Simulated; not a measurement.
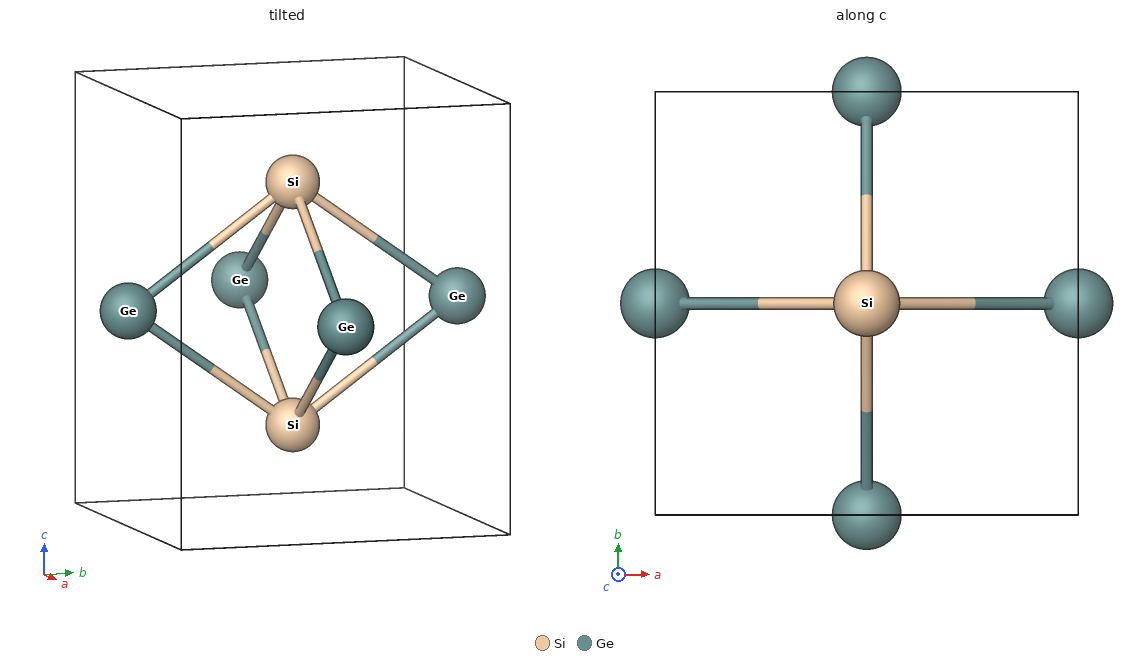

The image is a ball-and-stick drawing of a crystal, viewed slightly off an axis and along the c axis. The outline marks the conventional unit cell. Cell: a = 4.25 Å, b = 4.25 Å, c = 5.36 Å, α = 90.00°, β = 90.00°, γ = 90.00°.

The initial geometry was a random cell made by a generator, so it need not be a real form of the compound. Earlier steps of the study may have refined or changed the cell and positions. The program was used for an electronic-structure calculation on it.

### Describe the crystal.

Composition: SiGe. The structure has P4/mmm (No. 123) symmetry and a primitive tetragonal lattice. Atoms per cell: 4 (2 Si, 2 Ge). Each Si has four Ge and one Si (about 2.6 Å to Ge, 2.3 Å to Si). The neighbours of Ge are four Si at about 2.6 Å. The bonds build a three-dimensional framework.

The calculation used DFT PBE, scalar-relativistic, plane waves, PAW, with a plane-wave cutoff of 420 eV, a 10×10×10 k-point grid, Gaussian smearing of 0.1 eV, no spin polarisation.

### Is the electronic structure metallic or gapped?

No gap: in this calculation bands cross the Fermi level.

### What charge does Bader's analysis assign to each element?

Si 0.00 e; Ge 0.00 e.

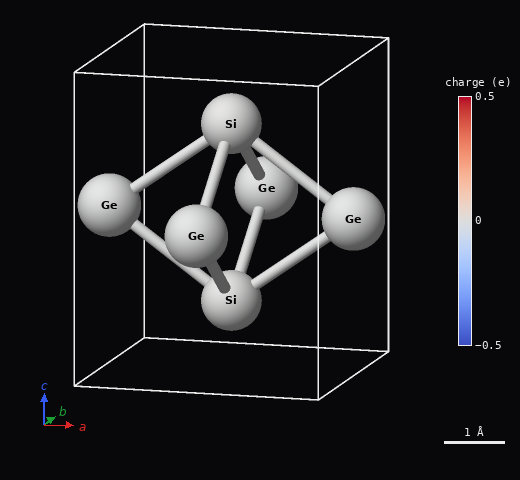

The atoms coloured by those charges. The run's cell of 4 atoms is drawn.

### Is the geometry at rest?

Yes. All forces vanish to within 0.01 eV/Å. The pressure is 0.0 GPa, close to zero.

Run time: a run of the PBE single point behind this (4 atoms in its input) needed 82 s of wall time on one thread of Arm Neoverse V1, with a peak memory of 0.59 GiB. Command: `dft run input.yaml --threads 1 --pin off --max-ram 2560MiB --backend cpu --events-out ev --progress --plain --runs-dir out`. The host was shared with other jobs. The program was a development build.
